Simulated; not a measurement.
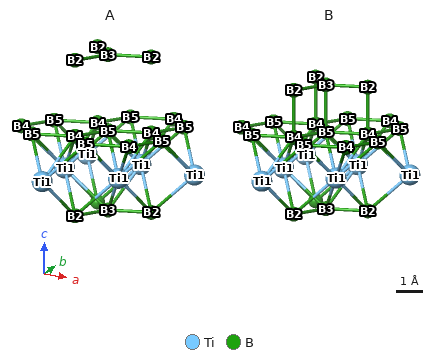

Two geometries of solid TiB4 (a generated structure, set up in P6/mmm) (coarse preliminary run), drawn at one scale. One is the start of a relaxation, the other its converged end. Style: ball-and-stick. Shown: the atoms within 4.2 Å of the atom that moves most (axes of the cell of the calculation), slightly off an axis.

Theory: DFT PBE+D3(BJ), scalar-relativistic, plane waves, PAW. Set-up: plane-wave cutoff 420 eV; k-point mesh 6 × 6 × 4; occupations gaussian; smearing width 0.1 eV; no spin polarisation; cell and atoms relaxed; force threshold 0.04 eV/Å; at most 70 steps.

Question: Which one is relaxed?

Answer: Structure B is the relaxed one. The largest moves relative to the cell, 0.27 Å, are those of B2, B3, B4 and B5. B5 goes along +c. Ti stays in place. The volume changes by −24.8 %, with a = b 3.100 → 3.012 Å (−2.8 %), c 6.260 → 4.987 Å (−20.3 %). Near-neighbour distances that change, for instance: B2–B4 3.060 → 1.895 Å, Ti1–Ti1 3.100 → 3.012 Å, Ti1–B2 2.401 → 2.327 Å, B2–B3 1.790 → 1.739 Å. The space group stays P6/mmm (No. 191). After 8 accepted moves (11 points after the start) the energy has fallen by 415 meV per atom. The largest force component goes from 0.17 to 0.0012 eV/Å. The pressure goes from −19.51 to 0.04 GPa. The line search rejected the trial step at point 5 of the run, counted from 0. The SCF was repeated twice at an unchanged geometry on a basis and grid sized afresh for the cell, which shifted the energy by 1.2 meV per atom at most. Cost: 13 s on 1 thread of Intel(R) Xeon(R) Platinum 8488C (Sapphire Rapids) (shared host), peak memory 0.39 GiB.
